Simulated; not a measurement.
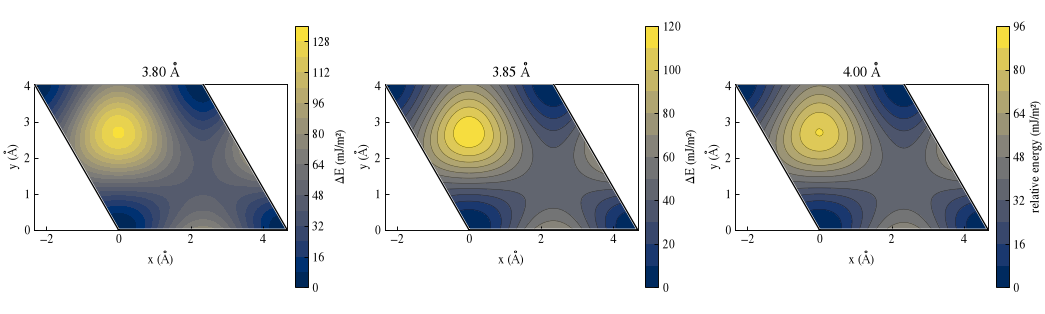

Three maps of one series, each from its own lowest grid point and on its own colour scale; the layer distance changes from map to map. A bilayer of two CdTe sheets of the honeycomb type (4 atoms in the cell). The upper layer of a bilayer is slid over the lower one; relaxed at each slide: nothing; the origin of the map has Te4 above Cd1. Places are given modulo a cell vector. The map is drawn in real space over the plane of the slide. The scan uses a 9 × 9 grid. Energies: mJ/m², counted from the lowest grid point. At a held distance the lowest stacking need not be the one that binds best once the distance relaxes. These are results of DFT PBE+D3(BJ), scalar-relativistic, plane waves, PAW, not measurements. Settings: cutoff 420 eV, k-mesh 6×6×1, gaussian smearing 0.05 eV, no spin polarisation.

Drawn: filled contours, the outline of one cell of the plane. Between grid points the surface is interpolated.

The span runs from the lowest to the highest grid point; passes are read from the interpolated surfaces.

| layer distance | lowest grid point | span (mJ/m²) | easiest pass (mJ/m²) |
| --- | --- | --- | --- |
| 3.80 Å | Te above Cd | 129 | 47 |
| 3.85 Å | Te above Cd | 117 | 43 |
| 4.00 Å | Te above Cd | 88 | 35 |

> One more map of the series was computed, for the layer distance 4.40 Å. What do you expect for it?

A straight line of ln(span) against the layer distance through the 3 maps has the slope −1.9 per Å (a decay length of 0.53 Å) and gives 41.4 mJ/m² at 4.40 Å. The computed span is 41.2 mJ/m², below the fit by 1 %. The lowest grid point is Te above Cd, as for 3.80 Å, 3.85 Å and 4.00 Å. The easiest pass out of the lowest well is about 19 mJ/m².

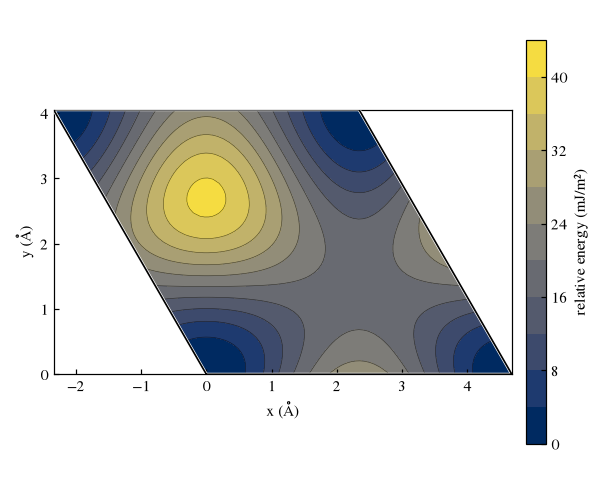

The map for 4.40 Å.

PAW datasets: the set soft_1.

Timing: 4 timed runs behind this (inputs of 4 atoms) took 3.9 to 10 min of wall time each, on one thread of various Arm Neoverse and Intel Xeon processors. Launch command: `dft run input.yaml --threads 1 --pin off --max-ram 3072MiB --backend cpu --events-out ev --progress --plain --runs-dir out`. The hosts were shared, and the program was a development build.
